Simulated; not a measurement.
```
Ho As
1.0
     3.56016    0.00000    0.00000
     0.00000    3.56016    0.00000
     0.00000    0.00000    3.56016
Ho As
1 1
Direct
  0.00000 0.00000 0.00000
  0.50000 0.50000 0.50000
```

Space group Pm-3m; started from the CsCl prototype, which need not be the ambient phase; the SCF solution may not be the lowest one; Hubbard U of 6 eV on Ho f only; spin-polarised.

All numbers below come from DFT PBE+U, scalar-relativistic, plane waves, PAW.

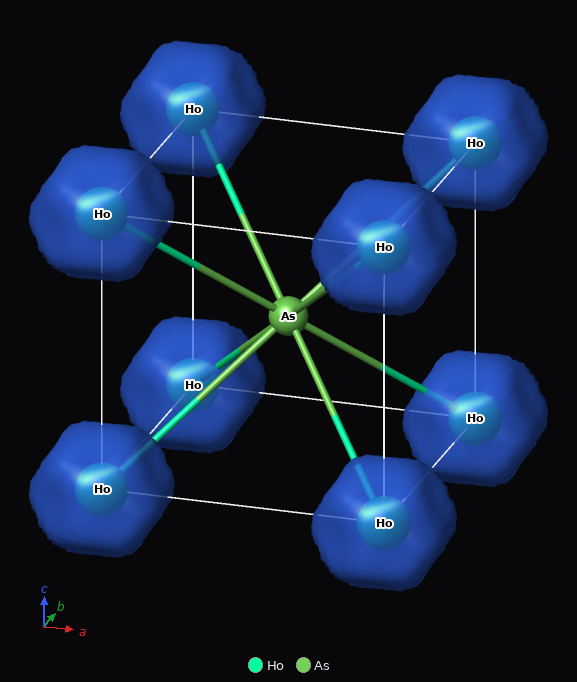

HoAs. Isosurface of the spin density at +0.2 e/Å³ (blue), seen at an oblique angle. Sticks mark near contacts.

Core electrons are frozen (PAW), and the valence fields are smoothed inside the atomic spheres.

Where is the spin, and how is it ordered?

Answer. The largest spin moments sit on Ho: +4.0 μB in one cell of 2 atoms: parallel main moments, as the calculation's own cell holds one site of this kind. The cell of the calculation (2 atoms) carries 4.1 μB of net spin moment.

Time and hardware: a run of the calculation behind this (2 atoms in its input, 2 SCF iterations) took 13 s of wall time on 2 threads of Arm Neoverse V2, with a peak memory of 0.52 GiB. The host was shared, and the program was a development build.
